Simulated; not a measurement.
## SiC: geometry relaxation

SiC (Fm-3m, 2 atoms in the cell), computed with DFT PBEsol, scalar-relativistic, plane waves, PAW, no spin polarisation.

The structure was built on a prototype by a generator; it need not be a known phase. Figures and captions count atoms from 1; the log counts them from 0 in places.

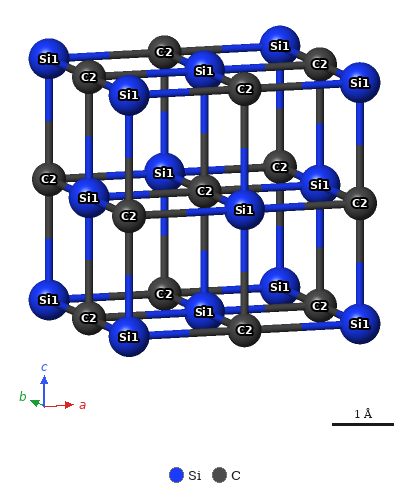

**Figure 1.** The structure as given in the input (ball-and-stick view of the cell 4 times as large as that of the calculation, set on its symmetry axes, seen slightly off an axis; atoms are numbered from 1 in the order of the input). Near neighbours in the crystal (not all of them lie inside the picture): Si has 6 C at 2.02 Å; C has 6 Si at 2.02 Å.

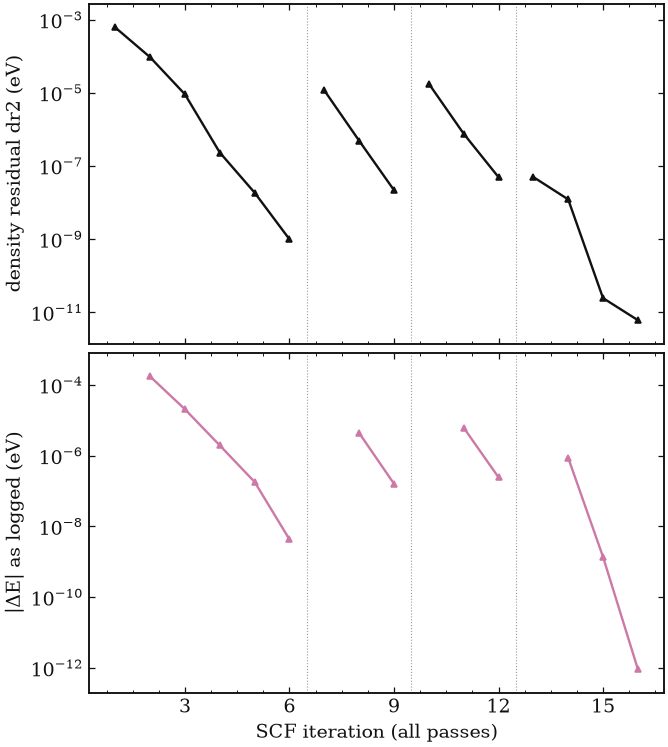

**Figure 2.** Convergence of the self-consistent field: density residual dr2 and size of the energy change against the SCF iteration. The dotted lines part the SCF passes of the relaxation: geometry steps, rejected trials and re-solves on a re-selected basis. The passes take 6, 3, 3 and 4 iterations.

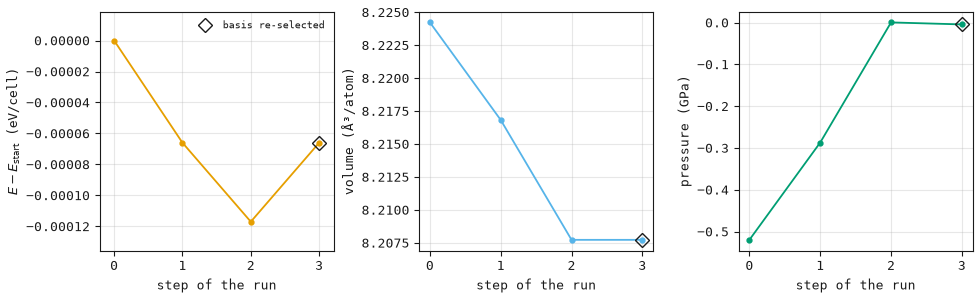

**Figure 3.** Progress of the relaxation, step by step (the first geometry is step 0 here and step 1 in the log). No atom moves by more than 0.005 Å relative to the cell. Cell: a = b = c 4.037 → 4.034 Å (−0.1 %). Volume −0.2 %. The space group stays Fm-3m (No. 225). The energy falls by 0.1 meV per cell of the calculation in 2 geometry steps. All forces vanish by symmetry, so only the cell relaxes. Pressure: −0.52 GPa at the start and 0.00 GPa at the end. A last SCF at the same geometry on a re-selected plane-wave basis shifts the energy by +0.1 meV per cell of the calculation.

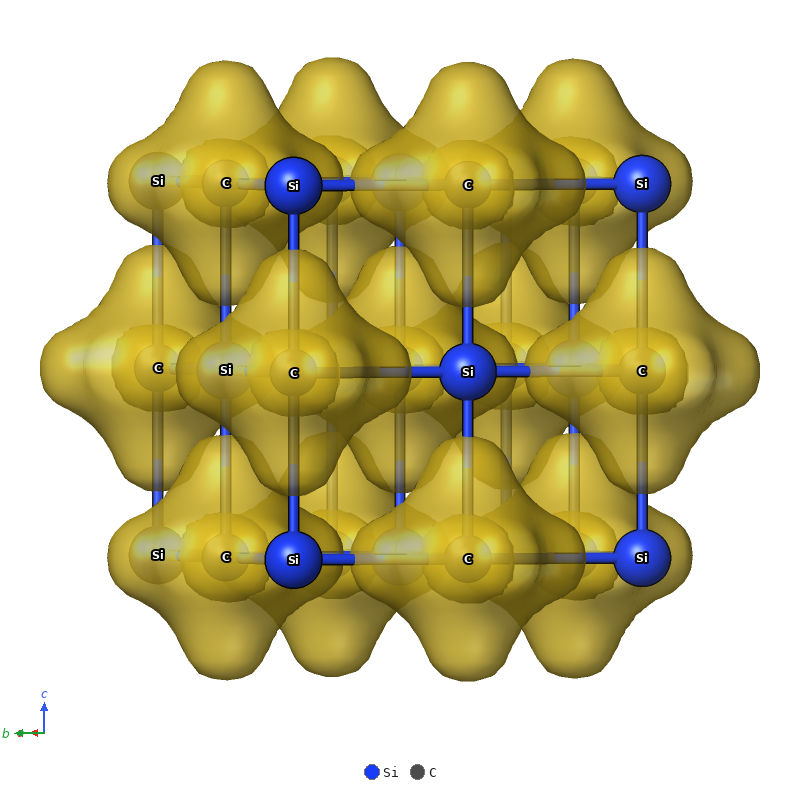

**Figure 4.** Isosurface of the ELF at 0.65 (yellow), seen at an oblique angle. Core shells and regions of very low density are left out. Sticks mark near contacts. The outline is the cell set on symmetry axes. The plotted fields are those of the smooth pseudo-waves, so they aren't physical inside the PAW spheres.

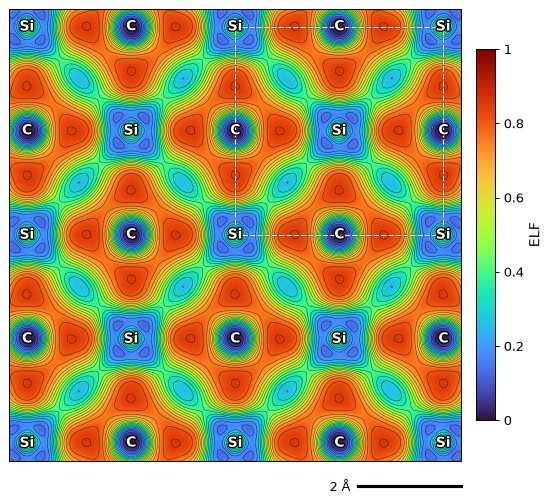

**Figure 5.** Electron localisation function on the (100) plane of the conventional cell. Atoms in the plane: Si and C.

The input and output of the run follow.

## The input
```yaml
crystal:
  lattice:
    - [0.0, 2.0185143777, 2.0185143777]
    - [2.0185143777, 0.0, 2.0185143777]
    - [2.0185143777, 2.0185143777, 0.0]
  atoms:
    - { symbol: Si, position: [0.0, 0.0, 0.0] }
    - { symbol: C, position: [0.5, 0.5, 0.5] }
basis:
  ecutwfc: 420
kpoints:
  mp_grid: { grid: [18, 18, 18] }
hamiltonian:
  xc: pbesol
scf:
  occupations: { method: gaussian, width: 0.1 }
output:
  forces: true
  stress: true
  eigenvalues: true
  write_density: true
  write_potential: true
  elf: true
  volumetric_format: npy
relax:
  adjacent_minimum: "off"
  f_tol: 0.005
  max_steps: 80
  cell: { stress_tol: 0.05 }
```

Launch command:
```bash
dft run input.yaml --threads 4 --pin off --max-ram 10240MiB --backend cpu --events-out ev --progress --plain --runs-dir out
```

## The program's output
```
Engine: dft, x86_64-unknown-linux-gnu
Pseudopotentials: kind: paw
Pseudopotential: Si, paw, valence charge 4, recommended cutoff 420 eV (normal), Si.paw
Pseudopotential: C, paw, valence charge 4, recommended cutoff 420 eV (normal), C.paw
Functional definition: PBEsol
  exchange = pbesol_x
  correlation = pbesol_c
Crystal: 2 atoms, lattice volume = 16.448 Å³
Basis set: ecut = 420 eV, 331 PW (Γ), exchange–correlation on 40×40×40 points (8 copies of the dense FFT grid, shifted against one another)
Bands: 8, of which v1, the nominal top of the filled ones, is band 4 counted from 1 (3 counted from 0)
Symmetry: 48 space group operations
Space group: Fm-3m (ITA 225), of the structure as read, at distance tolerance 2.5e-5 Å
k-points: 195 of 5832
Non-local potential: Si, projectors of the file, l = 0: 2, l = 1: 2, l = 2: 2
Non-local potential: C, projectors of the file, l = 0: 2, l = 1: 2, l = 2: 1
PAW form: soft (Blöchl's): semilocal exchange-correlation on the pseudo side does not see the compensation charge
PAW frozen core: Si, regenerated for the run's functional, and the local potential with it (the file was generated under x = pbe(κ = 0.804, μ = 0.2195149727645171), c = pbe(β = 0.06672455060314922))
PAW frozen core: C, regenerated for the run's functional, and the local potential with it (the file was generated under x = pbe(κ = 0.804, μ = 0.2195149727645171), c = pbe(β = 0.06672455060314922))
PAW one-centre angular grid: Si, 110 points (default); XC on 64 Gauss nodes
PAW one-centre angular grid: C, 110 points (default); XC on 64 Gauss nodes
Initial density: superposition of atomic densities (neutral atoms: chi_scale 0, normalization atom), corrected by the library's trained network
Initial wavefunctions: pseudopotential atomic-orbital guess
Functional: x = pbesol(κ = 0.804, μ = 0.12345679012345678), c = pbesol(β = 0.046)
SCF iter   1: F=—  HF=-867.397159 eV  |F-HF|=—  |Δ(HF+E_count)|=         —  Δρ=2.57e-3  dr2=6.10e-4  ethr=1.77e-3  ⟨swp⟩=5.2  Hψ=11934  notcnv=0
preconditioner: auto → none  [metal: Δε(μ)=0.017 eV  Ē_g=15.110 eV  σ=0.100 eV  W_gap=0.09  n_scr=0 (ndim 8)  ℏωp=25.9 eV  f_vac=0.000  D(μ)=0.29/eV (n_scr^D=0)]
SCF iter   2: F=—  HF=-867.396987 eV  |F-HF|=—  |Δ(HF+E_count)|=   1.72e-4  Δρ=1.20e-3  dr2=9.37e-5  ethr=7.63e-6  ⟨swp⟩=2.1  Hψ=3667  notcnv=0
SCF iter   3: F=—  HF=-867.397007 eV  |F-HF|=—  |Δ(HF+E_count)|=   2.03e-5  Δρ=3.33e-4  dr2=9.06e-6  ethr=1.17e-6  ⟨swp⟩=2.1  Hψ=2349  notcnv=0
SCF iter   4: F=—  HF=-867.397009 eV  |F-HF|=—  |Δ(HF+E_count)|=   1.93e-6  Δρ=5.48e-5  dr2=2.32e-7  ethr=1.13e-7  ⟨swp⟩=2.3  Hψ=2231  notcnv=0
iter 5 did not close the SCF: its close was put off for the readings that it lacked (scf_convergence_deferred on its scf_iter line)
SCF iter   5: F=-867.397009 eV  HF=-867.397009 eV  |F-HF|=1.28e-8  |Δ(HF+E_count)|=   1.79e-7  Δρ=1.08e-5  dr2=1.85e-8  ethr=2.90e-9  ⟨swp⟩=2.6  Hψ=2402  notcnv=0
SCF iter   6: F=-867.397009 eV  HF=-867.397009 eV  |F-HF|=6.17e-10  |Δ(HF+E_count)|=   4.25e-9  Δρ=2.60e-6  dr2=9.83e-10  ethr=2.31e-10  ⟨swp⟩=4.8  Hψ=7164  notcnv=0
SCF 1 converged in 6 iterations: F = -867.397009 eV  dr2 = 9.83e-10
  greatest PAW one-centre occupation: 0.644 electrons in one spin orbital (limit 2), on the C atom at site 1 (counted from 0), in its partial waves of l = 0
relax step   1: F+E_penalty+E_count = -867.39700923 eV  Δ(F+E_penalty+E_count) = +0.000e0 eV  max|allowed force component| = 1.512e-29 eV/Å  Δτ_max = 0.0000 Å  P = -0.520 GPa  Ω = 16.448 Å³  (6 SCF iters, dr2 threshold 1.00e-7 eV, accepted)
Crystal: 2 atoms, lattice volume = 16.434 Å³
Initial density: handed on by an earlier stage of this run
Initial wavefunctions: those handed on with the density
iter 1 solved again at ethr=1.45e-7 eV; its pass at ethr=3.10e-3 eV (dr2=1.16e-5 eV) is discarded
SCF iter   1: F=—  HF=-867.397080 eV  |F-HF|=—  |Δ(HF+E_count)|=         —  Δρ=2.52e-4  dr2=1.16e-5  ethr=1.45e-7  ⟨swp⟩=1.0  Hψ=11808  notcnv=0
preconditioner: auto → none  [metal: Δε(μ)=0.025 eV  Ē_g=15.115 eV  σ=0.100 eV  W_gap=0.14  n_scr=0 (ndim 8)  ℏωp=25.9 eV  f_vac=0.000  D(μ)=0.29/eV (n_scr^D=0)]
SCF iter   2: F=—  HF=-867.397075 eV  |F-HF|=—  |Δ(HF+E_count)|=   4.33e-6  Δρ=5.99e-5  dr2=4.87e-7  ethr=1.45e-7  ⟨swp⟩=2.3  Hψ=2233  notcnv=0
SCF iter   3: F=-867.397075 eV  HF=-867.397075 eV  |F-HF|=4.10e-9  |Δ(HF+E_count)|=   1.59e-7  Δρ=1.58e-5  dr2=2.17e-8  ethr=2.50e-9  ⟨swp⟩=8.9  Hψ=10405  notcnv=0
SCF 2 converged in 3 iterations: F = -867.397075 eV  dr2 = 2.17e-8
relax step   2: F+E_penalty+E_count = -867.39707503 eV  Δ(F+E_penalty+E_count) = -6.580e-5 eV  max|allowed force component| = 4.273e-30 eV/Å  Δτ_max = 0.0000 Å  P = -0.287 GPa  Ω = 16.434 Å³  energy of the carried Pulay correction = +2.854e-5 eV  (3 SCF iters, dr2 threshold 2.00e-7 eV, accepted)
Crystal: 2 atoms, lattice volume = 16.415 Å³
iter 1 solved again at ethr=2.21e-7 eV; its pass at ethr=3.10e-3 eV (dr2=1.77e-5 eV) is discarded
SCF iter   1: F=—  HF=-867.397133 eV  |F-HF|=—  |Δ(HF+E_count)|=         —  Δρ=3.10e-4  dr2=1.77e-5  ethr=2.21e-7  ⟨swp⟩=1.0  Hψ=11804  notcnv=0
preconditioner: auto → none  [metal: Δε(μ)=0.017 eV  Ē_g=15.128 eV  σ=0.100 eV  W_gap=0.10  n_scr=0 (ndim 8)  ℏωp=25.9 eV  f_vac=0.000  D(μ)=0.29/eV (n_scr^D=0)]
SCF iter   2: F=—  HF=-867.397127 eV  |F-HF|=—  |Δ(HF+E_count)|=   6.12e-6  Δρ=7.74e-5  dr2=7.58e-7  ethr=2.21e-7  ⟨swp⟩=2.3  Hψ=2241  notcnv=0
SCF iter   3: F=-867.397126 eV  HF=-867.397126 eV  |F-HF|=8.95e-9  |Δ(HF+E_count)|=   2.42e-7  Δρ=2.39e-5  dr2=4.91e-8  ethr=2.50e-9  ⟨swp⟩=8.9  Hψ=10694  notcnv=0
SCF 3 converged in 3 iterations: F = -867.397126 eV  dr2 = 4.91e-8
relax step   3: F+E_penalty+E_count = -867.39712641 eV  Δ(F+E_penalty+E_count) = -5.138e-5 eV  max|allowed force component| = 2.284e-30 eV/Å  Δτ_max = 0.0000 Å  P = +0.000 GPa  Ω = 16.415 Å³  energy of the carried Pulay correction = +6.366e-5 eV  (3 SCF iters, dr2 threshold 2.00e-7 eV, accepted)
Initial wavefunctions: pseudopotential atomic-orbital guess (no wavefunctions were taken with the density)
iter 1 solved again at ethr=1.46e-8 eV; its pass at ethr=3.10e-3 eV (dr2=1.17e-6 eV) is discarded
SCF iter   1: F=—  HF=-867.397076 eV  |F-HF|=—  |Δ(HF+E_count)|=         —  Δρ=2.44e-5  dr2=4.95e-8  ethr=1.46e-8  ⟨swp⟩=3.0  Hψ=16557  notcnv=0
preconditioner: auto → none  [metal: Δε(μ)=0.020 eV  Ē_g=15.127 eV  σ=0.100 eV  W_gap=0.11  n_scr=0 (ndim 8)  ℏωp=25.9 eV  f_vac=0.000  D(μ)=0.29/eV (n_scr^D=0)]
SCF iter   2: F=—  HF=-867.397075 eV  |F-HF|=—  |Δ(HF+E_count)|=   8.63e-7  Δρ=1.21e-5  dr2=1.21e-8  ethr=6.19e-10  ⟨swp⟩=1.0  Hψ=1560  notcnv=0
SCF iter   3: F=—  HF=-867.397075 eV  |F-HF|=—  |Δ(HF+E_count)|=   1.36e-9  Δρ=4.72e-7  dr2=2.42e-11  ethr=1.51e-10  ⟨swp⟩=2.0  Hψ=2299  notcnv=0
SCF iter   4: F=-867.397075 eV  HF=-867.397075 eV  |F-HF|=3.64e-12  |Δ(HF+E_count)|=  9.09e-13  Δρ=2.15e-7  dr2=6.03e-12  ethr=1.00e-12  ⟨swp⟩=5.3  Hψ=5930  notcnv=0
SCF 4 converged in 4 iterations: F = -867.397075 eV  dr2 = 6.03e-12
relax step   4: F+E_penalty+E_count = -867.39707503 eV  Δ(F+E_penalty+E_count) = +5.138e-5 eV  max|allowed force component| = 2.284e-30 eV/Å  Δτ_max = 0.0000 Å  P = -0.004 GPa  Ω = 16.415 Å³  stress off target by 4.35e-3 GPa  SCF on the basis re-selected at this cell (its energy is not comparable with the rows above)  (4 SCF iters)
basis re-selected at this cell: Δ(F+E_penalty+E_count) = +5.138e-5 eV, ΔP = -0.005 GPa vs the last step (what re-selecting the basis moved, of the pressure what is left beyond the Pulay correction that the steps carried, after the strain that the cell walked since its last selection, with what the two solves' SCF thresholds leave and, on support functions, any second-order correction that the steps lacked; it is no measure of the basis error at this ecutwfc). This SCF's stress stands 4.35e-3 GPa from its target on what of the cell is left free (relax.cell.stress_tol is 5.00e-2 GPa) and its largest allowed force component is 2.28e-30 eV/Å (relax.f_tol is 5.00e-3 eV/Å): within both
SCF converged after 4 iterations
Free energy (F): -867.397075 eV
Harris-Foulkes:  -867.397075 eV  (|F-HF|=3.64e-12)
Internal energy: -867.395635 eV  (E = F + TS)
E sigma→0 (E₀):  -867.396355 eV
Entropy (-TS):   -0.001440 eV (-0.720 meV/atom)
Fermi energy:    14.182326 eV
--- Per-component energies (eV) ---
  E_band       = 55.495388
  E_kinetic    = 139.945872
  E_local      = -52.052928  (includes V_loc(G=0)·N_el)
  E_nonlocal   = 49.879222
  E_hartree    = 19.054360
  E_xc         = -106.144340
  E_vxc        = -111.279688  (∫ρ·V_xc dr)
  E_paw        = -594.062790  (= ΣΔE_a)
  E_vpaw       = -9.105801  (= ΣTr[D̂ρ^β])
  E_aug_tail   = 0.000012  (compensation charges beyond the density's cutoff)
  E_ewald      = -324.067703
  E_core_change = 0.052661  (= ΣΔE_core)
  E_smearing   = -0.001440  (= −TS)
  E_closure    = -0.000000  (closes the sum)
  Σ components = -867.397075   (vs F -867.397075, Δ=0.00e0)
--- Forces (eV/Å), atoms counted from 1 ---
  atom   1  Si    -0.00000000    -0.00000000     0.00000000
  atom   2  C      0.00000000    -0.00000000     0.00000000
  max |Σ_I F_I| component: 3.85e-30 eV/Å
--- Stress (GPa, compression-positive) ---
       -0.004348       0.000000       0.000000
       -0.000000      -0.004348      -0.000000
        0.000000      -0.000000      -0.004348
  P = ⅓ Tr σ = -0.0043 GPa (-0.043 kbar)
--- Band table (eV; the first three rows and the last of 195) ---
  k-point 0: bands = ["-4.3568", "14.2477", "14.2477", "14.2477", "21.9274", "23.1014", "23.1014", "23.1014"]
  k-point 1: bands = ["-4.2810", "13.8156", "14.1982", "14.1982", "22.0612", "22.9927", "23.2381", "23.2381"]
  k-point 2: bands = ["-4.0542", "12.6993", "14.0641", "14.0641", "21.9254", "23.2787", "23.4701", "23.4701"]
  k-point 194: bands = ["3.3544", "5.8157", "6.6391", "7.1368", "18.6427", "22.5559", "22.8272", "25.1033"]
--- Relaxed structure (3 steps of the walk, 3 accepted, 1 SCFs on fresh bases) ---
  F+E_penalty+E_count = -867.39707503 eV   max|allowed force component| = 2.284e-30 eV/Å   (the final SCF, on the basis selected at the relaxed cell)
  cell:  # Å, volume = 16.4154 Å³
    - [3.261016136902187e-33, 2.017162586142538, 2.017162586142538]
    - [2.017162586142538, 5.471155720321639e-33, 2.017162586142538]
    - [2.017162586142538, 2.017162586142538, 2.2292033002408304e-33]
  atoms:
    - { symbol: Si, position: [1.242359880839169e-35, -1.3169014736891475e-35, -3.2301356901769454e-36] }
    - { symbol: C, position: [0.5, 0.5, 0.5] }
```

## Trajectory as extended XYZ (Å, eV, eV/Å), 4 frames, from step=1 to step=4
```
2
Lattice="0.0000 2.0185 2.0185 2.0185 0.0000 2.0185 2.0185 2.0185 0.0000" Properties=species:S:1:pos:R:3:forces:R:3 step=1 energy=-867.39701 pressure_GPa=-0.52
Si    0.0000    0.0000    0.0000    0.0000   0.0000   0.0000
C     2.0185    2.0185    2.0185    0.0000   0.0000   0.0000
2
Lattice="0.0000 2.0179 2.0179 2.0179 0.0000 2.0179 2.0179 2.0179 0.0000" Properties=species:S:1:pos:R:3:forces:R:3 step=2 energy=-867.39707 pressure_GPa=-0.29
Si    0.0000    0.0000    0.0000    0.0000   0.0000   0.0000
C     2.0179    2.0179    2.0179    0.0000   0.0000   0.0000
2
Lattice="0.0000 2.0172 2.0172 2.0172 0.0000 2.0172 2.0172 2.0172 0.0000" Properties=species:S:1:pos:R:3:forces:R:3 step=3 energy=-867.39713 pressure_GPa=0.00
Si    0.0000    0.0000    0.0000    0.0000   0.0000   0.0000
C     2.0172    2.0172    2.0172    0.0000   0.0000   0.0000
2
Lattice="0.0000 2.0172 2.0172 2.0172 0.0000 2.0172 2.0172 2.0172 0.0000" Properties=species:S:1:pos:R:3:forces:R:3 step=4 energy=-867.39707 pressure_GPa=-0.00
Si    0.0000    0.0000    0.0000    0.0000   0.0000   0.0000
C     2.0172    2.0172    2.0172    0.0000   0.0000   0.0000
```

## Results in brief

- outcome: converged
- space group (tolerance 0.01 Å): Fm-3m (225)
- electrons treated: 8
- free energy: −867.3971 eV
- Fermi energy: 14.182 eV
- gap on the k-point mesh: none (metallic)
- pressure: 0.00 GPa
- final volume: 16.42 Å³
- largest force (length of the vector) at the end: under 0.001 eV/Å
- final cell: a = 2.853 Å, b = 2.853 Å, c = 2.853 Å, α = 60.00°, β = 60.00°, γ = 60.00°
- hardware: 4 threads of AMD EPYC (Zen 5), 64 GiB of memory available, shared host
- wall time: 1 s (CPU time 3.2 s)
- peak memory: 0.39 GiB
